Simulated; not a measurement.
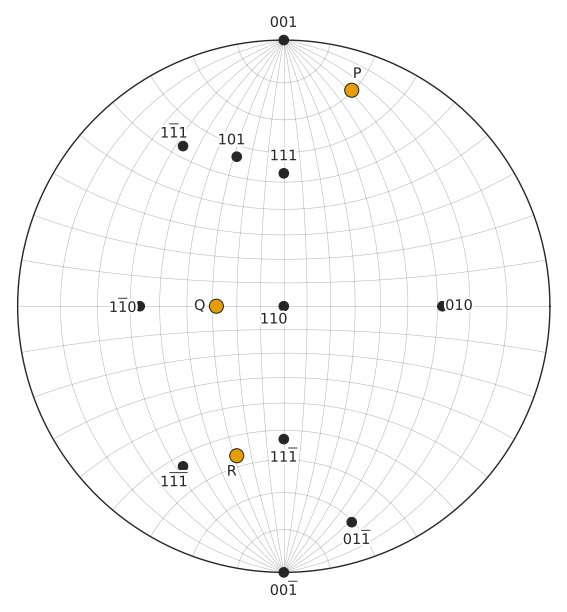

Crystal: TiAs, the geometry relaxed with the program, DFT PBE, scalar-relativistic, plane waves, PAW; the starting structure was generated, so it need not be a known form of this composition. Stereographic projection of plane normals (upper hemisphere) centred on (1 1 0). The drawing is computed from the coordinates (standard cell, symmetry found to 0.002 Å).

a = 5.004 Å, b = 9.245 Å, c = 3.307 Å, α = 90.00°, β = 90.00°, γ = 90.00°.

Q: Index the poles marked P, Q, R.

A: P is (0 1 1), 80.8° from the centre; Q is (1 0 0), 28.4° from the centre; R is (1 0 −1), 61.0° from the centre.

Q: What is the angle between the normals of (1 0 1) and (0 1 0), and what are their d_hkl = 1/|g|?

A: 90.0°; d = 2.759 Å and 9.245 Å.

Run time: the PBE cell relaxation behind this (4 atoms in its input) took 3.4 min on one thread of Arm Neoverse V1, with a peak memory of 0.71 GiB. The host was shared, and the program was a development build.
